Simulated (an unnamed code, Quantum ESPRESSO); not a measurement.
# honeycomb GaN, layer by layer, part 2 of 7

Aim: screening, gap and ionisation potential of honeycomb GaN against the number of layers.

Quantum ESPRESSO 7.5; plane-wave DFT, PBE, PseudoDojo norm-conserving pseudopotentials; geometry by the unnamed code with PAW datasets.

So far. Step 2 (Relaxation with the unnamed code, 1 layer): Little changed from the start: no atom moved by 0.005 Å and no cell edge by 0.1 %.

### Step 3. Self-consistent run, 1 layer: no field

The zero-field run is the reference. tefield and dipfield are on already, so that all runs share k-points and boundary.

Level of this step: plane-wave DFT, PBE, PseudoDojo norm-conserving pseudopotentials (Quantum ESPRESSO 7.5).

Contents of n1.f0.in:

```
&control
  prefix = 'n1.f0'
  outdir = './out'
  pseudo_dir = './pseudo'
  calculation = 'scf'
  tprnfor = .true.
  tefield = .true.
  dipfield = .true.
/
&system
  ibrav = 0
  nat = 2
  ntyp = 2
  ecutwfc = 72
  ecutrho = 288
  occupations = 'smearing'
  smearing = 'fd'
  degauss = 0.004
  edir = 3
  emaxpos = 0.97
  eopreg = 0.04
  eamp = 0.0
  nbnd = 13
/
&electrons
  conv_thr = 1e-09
  mixing_beta = 0.4
  electron_maxstep = 120
  mixing_mode = 'plain'
/
ATOMIC_SPECIES
  N   14.0070  N.dojo-sr-pbe-0.4.1-standard.upf
  Ga  69.7230  Ga.dojo-sr-pbe-0.4.1-standard.upf
CELL_PARAMETERS angstrom
  3.21113844719661 0.00000000000000 0.00000000000000
  -1.60556922359831 2.78092747034118 0.00000000000000
  0.00000000000000 0.00000000000000 17.00000000000000
ATOMIC_POSITIONS crystal
  N   0.666666666667 0.333333333333 0.500000035870
  Ga  0.333333333333 0.666666666667 0.499999964130
K_POINTS automatic
  12 12 1 0 0 0
```

Launch:

```console
> OMP_NUM_THREADS=1 mpirun -n 4 pw.x -nk 4 -in n1.f0.in > n1.f0.out
```

Output:

```text
Program PWSCF v.7.5 starts
[citation notice left out]

     Parallel version (MPI & OpenMP), running on       4 processor cores
     Number of MPI processes:                 4
     Threads/MPI process:                     1

     MPI processes distributed on     1 nodes
[...]
Current dimensions of program PWSCF are:
     Max number of different atomic species (ntypx) = 10
     Max number of k-points (npk) =  40000
     Max angular momentum in pseudopotentials (lmaxx) =  4
     Presently no symmetry can be used with electric field

     K-points division:     npool     =       4
     Subspace diagonalization in iterative solution of the eigenvalue problem:
     a serial algorithm will be used

     G-vector sticks info
     --------------------
     sticks:   dense  smooth     PW     G-vecs:    dense   smooth      PW
     Sum         745     745    235                84677    84677   14887

     Using Slab Decomposition

     bravais-lattice index     =            0
     lattice parameter (alat)  =       6.0682  a.u.
     unit-cell volume          =    1024.4581 (a.u.)^3
     number of atoms/cell      =            2
     number of atomic types    =            2
     number of electrons       =        18.00
     number of Kohn-Sham states=           13
     kinetic-energy cutoff     =      72.0000  Ry
     charge density cutoff     =     288.0000  Ry
     scf convergence threshold =      1.0E-09
     mixing beta               =       0.4000
     number of iterations used =            8  plain     mixing
     Exchange-correlation= PBE
                           (   1   4   3   4   0   0   0)

     celldm(1)=   6.068172  celldm(2)=   0.000000  celldm(3)=   0.000000
     celldm(4)=   0.000000  celldm(5)=   0.000000  celldm(6)=   0.000000

     crystal axes: (cart. coord. in units of alat)
               a(1) = (   1.000000   0.000000   0.000000 )
               a(2) = (  -0.500000   0.866025   0.000000 )
               a(3) = (   0.000000   0.000000   5.294073 )

     reciprocal axes: (cart. coord. in units 2 pi/alat)
               b(1) = (  1.000000  0.577350 -0.000000 )
               b(2) = (  0.000000  1.154701  0.000000 )
               b(3) = (  0.000000 -0.000000  0.188890 )

     PseudoPot. # 1 for N  read from file:
     ./pseudo/N.dojo-sr-pbe-0.4.1-standard.upf
     Pseudo is Norm-conserving + core correction, Zval =  5.0
     Generated using ONCVPSP code by D. R. Hamann
     Using radial grid of 1058 points,  4 beta functions with:
                l(1) =   0
                l(2) =   0
                l(3) =   1
                l(4) =   1

     PseudoPot. # 2 for Ga read from file:
     ./pseudo/Ga.dojo-sr-pbe-0.4.1-standard.upf
     Pseudo is Norm-conserving + core correction, Zval = 13.0
     Generated using ONCVPSP code by D. R. Hamann
     Using radial grid of 1902 points,  6 beta functions with:
                l(1) =   0
                l(2) =   0
                l(3) =   1
                l(4) =   1
                l(5) =   2
                l(6) =   2

     atomic species   valence    mass     pseudopotential
     N                 5.00    14.00700     N ( 1.00)
     Ga               13.00    69.72300     Ga( 1.00)

     No symmetry found

   Cartesian axes

     site n.     atom                  positions (alat units)
         1        N      tau(   1) = (   0.5000000   0.2886751   2.6470365  )
         2        Ga     tau(   2) = (  -0.0000000   0.5773503   2.6470361  )

     number of k points=    74  Fermi-Dirac smearing, width (Ry)=  0.0040
                       cart. coord. in units 2pi/alat
        k(    1) = (   0.0000000   0.0000000   0.0000000), wk =   0.0138889
        k(    2) = (   0.0000000   0.0962250   0.0000000), wk =   0.0277778
        k(    3) = (   0.0000000   0.1924501   0.0000000), wk =   0.0277778
        k(    4) = (   0.0000000   0.2886751   0.0000000), wk =   0.0277778
        k(    5) = (   0.0000000   0.3849002   0.0000000), wk =   0.0277778
        k(    6) = (   0.0000000   0.4811252   0.0000000), wk =   0.0277778
        k(    7) = (   0.0000000  -0.5773503   0.0000000), wk =   0.0138889
        k(    8) = (   0.0833333   0.0481125   0.0000000), wk =   0.0277778
        k(    9) = (   0.0833333   0.1443376   0.0000000), wk =   0.0277778
        k(   10) = (   0.0833333   0.2405626   0.0000000), wk =   0.0277778
[...]
k(   74) = (  -0.5000000  -0.8660254   0.0000000), wk =   0.0138889

     Dense  grid:    84677 G-vectors     FFT dimensions: (  36,  36, 180)

     Initial potential from superposition of free atoms

     starting charge      17.9973, renormalised to      18.0000

     negative rho (up, down):  5.308E-05 0.000E+00

     Adding external electric field

     Computed dipole along edir(3) :
        Dipole                0.0000 Ry au,          0.0000 Debye
        Dipole field          0.0000 Ry au,

        Potential amp.       -0.0000 Ry
        Total length         30.8403 bohr

     Starting wfcs are   13 randomized atomic wfcs

     Self-consistent Calculation

     iteration #  1     ecut=    72.00 Ry     beta= 0.40
     Davidson diagonalization with overlap
     ethr =  1.00E-02,  avg # of iterations =  6.2

     negative rho (up, down):  2.526E-05 0.000E+00

     Adding external electric field

     Computed dipole along edir(3) :
        Dipole                0.0000 Ry au,          0.0000 Debye
        Dipole field          0.0000 Ry au,

        Potential amp.       -0.0000 Ry
        Total length         30.8403 bohr

     total energy              =    -173.50407534 Ry
     estimated scf accuracy    <       0.77814810 Ry

     iteration #  2     ecut=    72.00 Ry     beta= 0.40
[...]
negative rho (up, down):  1.495E-05 0.000E+00

[...]
Dipole                0.0000 Ry au,          0.0001 Debye
[...]
total energy              =    -173.69947791 Ry
     estimated scf accuracy    <       0.06452118 Ry

     iteration #  3     ecut=    72.00 Ry     beta= 0.40
[...]
negative rho (up, down):  2.853E-05 0.000E+00

[...]
Dipole               -0.0001 Ry au,         -0.0003 Debye
[...]
total energy              =    -173.70682220 Ry
     estimated scf accuracy    <       0.00709941 Ry

     iteration #  4     ecut=    72.00 Ry     beta= 0.40
[...]
Dipole                0.0000 Ry au,          0.0001 Debye
[...]
total energy              =    -173.70737637 Ry
     estimated scf accuracy    <       0.00160448 Ry

     iteration #  5     ecut=    72.00 Ry     beta= 0.40
[...]
negative rho (up, down):  1.210E-07 0.000E+00

[...]
Dipole               -0.0001 Ry au,         -0.0003 Debye
[...]
total energy              =    -173.70737987 Ry
     estimated scf accuracy    <       0.00013185 Ry

     iteration #  6     ecut=    72.00 Ry     beta= 0.40
[...]
Dipole                0.0001 Ry au,          0.0001 Debye
[...]
total energy              =    -173.70740082 Ry
     estimated scf accuracy    <       0.00019707 Ry

     iteration #  7     ecut=    72.00 Ry     beta= 0.40
[...]
Dipole               -0.0001 Ry au,         -0.0001 Debye
[...]
total energy              =    -173.70743334 Ry
     estimated scf accuracy    <       0.00000042 Ry

     iteration #  8     ecut=    72.00 Ry     beta= 0.40
[...]
Dipole                0.0000 Ry au,          0.0000 Debye
[...]
total energy              =    -173.70743369 Ry
     estimated scf accuracy    <       0.00000013 Ry

     iteration #  9     ecut=    72.00 Ry     beta= 0.40
[...]
Dipole               -0.0000 Ry au,         -0.0000 Debye
[...]
total energy              =    -173.70743372 Ry
     estimated scf accuracy    <       0.00000003 Ry

     iteration # 10     ecut=    72.00 Ry     beta= 0.40
[...]
Dipole               -0.0000 Ry au,         -0.0000 Debye
[...]
total energy              =    -173.70743372 Ry
     estimated scf accuracy    <          5.0E-09 Ry

     iteration # 11     ecut=    72.00 Ry     beta= 0.40
[...]
Dipole                0.0000 Ry au,          0.0000 Debye
[...]
End of self-consistent calculation

          k = 0.0000 0.0000 0.0000 ( 10593 PWs)   bands (ev):

   -18.2054 -16.5051 -16.5051 -16.1471 -16.1471 -15.4353  -5.5149  -3.2787
    -3.2787  -0.7654   1.8525   2.1374   3.0196

          k = 0.0000 0.0962 0.0000 ( 10587 PWs)   bands (ev):

   -18.1565 -16.5002 -16.4860 -16.1555 -16.1484 -15.4026  -5.4055  -3.8976
    -3.4190  -0.3123   1.9443   2.3037   3.1839

          k = 0.0000 0.1925 0.0000 ( 10534 PWs)   bands (ev):

   -18.0293 -16.4791 -16.4333 -16.1778 -16.1517 -15.2972  -5.1307  -5.0886
    -3.7810   0.4734   2.1824   2.7636   3.6439

          k = 0.0000 0.2887 0.0000 ( 10580 PWs)   bands (ev):

   -17.8766 -16.4311 -16.3599 -16.2079 -16.1562 -15.0993  -6.4812  -4.6024
    -4.2349   1.2313   2.4085   3.4250   4.2530

          k = 0.0000 0.3849 0.0000 ( 10574 PWs)   bands (ev):

   -17.7556 -16.3635 -16.2841 -16.2370 -16.1606 -14.7998  -7.7316  -4.6530
    -4.0252   1.8607   2.3458   4.1284   4.7791

          k = 0.0000 0.4811 0.0000 ( 10552 PWs)   bands (ev):

   -17.6892 -16.3066 -16.2579 -16.2271 -16.1638 -14.4724  -8.6709  -4.9412
    -3.5083   2.0231   2.2137   4.8008   5.6572

[...]
the Fermi energy is    -1.7942 ev

!    total energy              =    -173.70743372 Ry
     estimated scf accuracy    <          1.9E-10 Ry
     smearing contrib. (-TS)   =      -0.00000000 Ry
     internal energy E=F+TS    =    -173.70743372 Ry

     The total energy is F=E-TS. E is the sum of the following terms:
     one-electron contribution =    -616.53109011 Ry
     hartree contribution      =     316.77176316 Ry
     xc contribution           =     -48.00755512 Ry
     ewald contribution        =     174.05944834 Ry
     electric field correction =       0.00000000 Ry

     convergence has been achieved in  11 iterations

     Forces acting on atoms (cartesian axes, Ry/au):

     atom    1 type  1   force =     0.00000006   -0.00000021    0.00000170
     atom    2 type  2   force =    -0.00000006    0.00000021   -0.00000170

     Total force =     0.000002     Total SCF correction =     0.000003
     SCF correction compared to forces is large: reduce conv_thr to get better values

[...]
=------------------------------------------------------------------------------=
   JOB DONE.
=------------------------------------------------------------------------------=
```

This step gave:

```
free energy                          : -2363.4100 eV
Fermi energy                         : -1.794 eV
dipole along the normal              : 0 e·Å
valence top, on the run's zero       : -2.950 eV
conduction bottom, on the run's zero : -0.7654 eV
gap by band count                    : 2.184 eV
```

The run needed 11 iterations to bring the estimated error under 1e-09 Ry.

### Step 4. Electrostatic potential, 1 layer

The vacuum level is read from the electrostatic potential (plot_num = 11), averaged over planes.

Contents of n1.f0.pot.in:

```
&inputpp
  prefix = 'n1.f0'
  outdir = './out'
  filplot = 'n1.f0.pot.dat'
  plot_num = 11
/
```

Launch:

```console
> OMP_NUM_THREADS=1 mpirun -n 4 pp.x -in n1.f0.pot.in > n1.f0.pot.out
```

Output:

```text
[banner, memory and clock lines left out]
Program POST-PROC v.7.5 starts

          URL

     ./out/n1.f0.save/

     IMPORTANT: XC functional enforced from input :
     Exchange-correlation= PBE
                           (   1   4   3   4   0   0   0)
     Any further DFT definition will be discarded
     Please, verify this is what you really want

     Adding external electric field

     Computed dipole along edir(3) :
        Dipole                0.0000 Ry au,          0.0000 Debye
        Dipole field          0.0000 Ry au,

        Potential amp.       -0.0000 Ry
        Total length         30.8403 bohr

     Calling punch_plot, plot_num =  11

     Adding external electric field

     Computed dipole along edir(3) :
        Dipole                0.0000 Ry au,          0.0000 Debye
        Dipole field          0.0000 Ry au,

        Potential amp.       -0.0000 Ry
        Total length         30.8403 bohr

     Writing data to file  n1.f0.pot.dat
     Message from routine chdens:
     namelist plot not found or invalid, exiting
```

Numbers from this step:

```
slope of the potential above                                          : 3.93e-5 eV/Å
upper vacuum line continued to the top atoms, over the valence top    : 5.295 eV
slope of the potential below                                          : -3.43e-5 eV/Å
lower vacuum line continued to the bottom atoms, over the valence top : 5.295 eV
vacuum level at the upper face over the valence top of the mesh       : 5.295 eV
vacuum level at the lower face over the valence top of the mesh       : 5.295 eV
```

Electrostatic potential energy of an electron, with the sawtooth; zero at the highest filled level of the SCF mesh. Potential energy, planar mean against z:

| z (Å) | potential energy, planar mean (eV) |
| --- | --- |
| 0 | 5.30 |
| 2 | 5.30 |
| 4 | 5.30 |
| 6 | 5.26 |
| 8 | -6.15 |
| 10 | 4.65 |
| 12 | 5.29 |
| 14 | 5.30 |
| 16 | 5.30 |

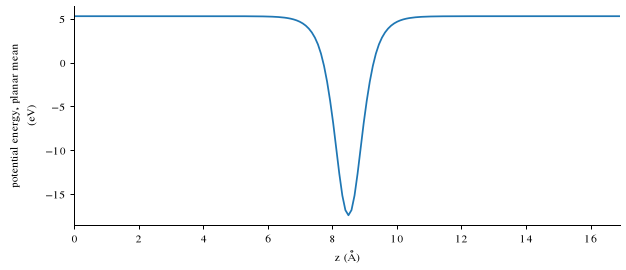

Potential energy, planar mean against z.

### Step 5. Ground state, 1 layer: field 0.1 V/Å

eamp is the field in Hartree atomic units (1 a.u. = 51.42 V/Å). With dipfield on, it is the field in the vacuum beside an isolated sheet. The run starts from the density of the one before.

n1.f1.in is the input of step 3 with these lines changed:

```diff
@@ -1,3 +1,3 @@
 &control
-  prefix = 'n1.f0'
+  prefix = 'n1.f1'
   outdir = './out'
@@ -21,3 +21,3 @@
   eopreg = 0.04
-  eamp = 0.0
+  eamp = 0.00194469
   nbnd = 13
@@ -29,2 +29,3 @@
   mixing_mode = 'plain'
+  startingpot = 'file'
 /
```

Launch:

```console
> cp -r out/n1.f0.save out/n1.f1.save
> OMP_NUM_THREADS=1 mpirun -n 4 pw.x -nk 4 -in n1.f1.in > n1.f1.out
```

Output:

```text
[banner, memory and clock lines left out]
Program PWSCF v.7.5 starts
[...]
number of electrons       =        18.00
     number of Kohn-Sham states=           13
     kinetic-energy cutoff     =      72.0000  Ry
     charge density cutoff     =     288.0000  Ry
[...]
number of k points=    74  Fermi-Dirac smearing, width (Ry)=  0.0040
[...]
Dense  grid:    84677 G-vectors     FFT dimensions: (  36,  36, 180)
     The initial density is read from file :
[...]
Starting wfcs are   13 randomized atomic wfcs
[...]
estimated scf accuracy    <       0.00039843 Ry
[...]
estimated scf accuracy    <       0.00007981 Ry
[...]
estimated scf accuracy    <       0.00000073 Ry
[...]
estimated scf accuracy    <       0.00000019 Ry
[...]
estimated scf accuracy    <          5.7E-09 Ry
[...]
estimated scf accuracy    <          5.4E-09 Ry
[...]
Computed dipole along edir(3) :
        Dipole                0.0240 Ry au,          0.0611 Debye
        Dipole field          0.0003 Ry au,
        E field amplitude [Ha a.u.]:  1.9447E-03
        Potential amp.        0.1018 Ry
        Total length         30.8403 bohr
[...]
the Fermi energy is    -1.7760 ev
!    total energy              =    -173.70748043 Ry
     estimated scf accuracy    <          2.4E-10 Ry
     smearing contrib. (-TS)   =      -0.00000000 Ry
     internal energy E=F+TS    =    -173.70748043 Ry
[...]
one-electron contribution =    -616.53044376 Ry
     hartree contribution      =     316.77115093 Ry
     xc contribution           =     -48.00754952 Ry
     ewald contribution        =     174.05944834 Ry
     electric field correction =      -0.00008643 Ry
     convergence has been achieved in   7 iterations
[...]
Total force =     0.001634     Total SCF correction =     0.000163
[...]
```

This step gave:

```
free energy                          : -2363.4107 eV
Fermi energy                         : -1.776 eV
dipole along the normal              : 0.01272 e·Å
valence top, on the run's zero       : -2.936 eV
conduction bottom, on the run's zero : -0.7529 eV
gap by band count                    : 2.183 eV
```

### Step 6. Potential by pp.x, 1 layer

Contents of n1.f1.pot.in:

```
&inputpp
  prefix = 'n1.f1'
  outdir = './out'
  filplot = 'n1.f1.pot.dat'
  plot_num = 11
/
```

Launch:

```console
> OMP_NUM_THREADS=1 mpirun -n 4 pp.x -in n1.f1.pot.in > n1.f1.pot.out
```

Read from the output:

* slope of the potential above: 0.1000 eV/Å
* upper vacuum line continued to the top atoms, over the valence top: 5.167 eV
* slope of the potential below: 0.09996 eV/Å
* lower vacuum line continued to the bottom atoms, over the valence top: 5.425 eV

The slope in the vacuum is 0.100 eV/Å for an applied 0.10 V/Å, as it should be.

(Part 2 of 7 ends here.)

[Logs are printed without paths, hosts, clocks, repeated set-up lines and the standing remarks that a program may print on its own settings, such as how far it seeks lower states.]

[Hosts, paths, dates, database ids (printed as entryN), source tags and the programs' standing remarks are cut or masked in the printed files.]

[Maps of the electrostatic potential energy from the unnamed code leave out the sawtooth potential of an applied field or a dipole correction, so their vacuum need not be flat; planar profiles and work functions include it.]
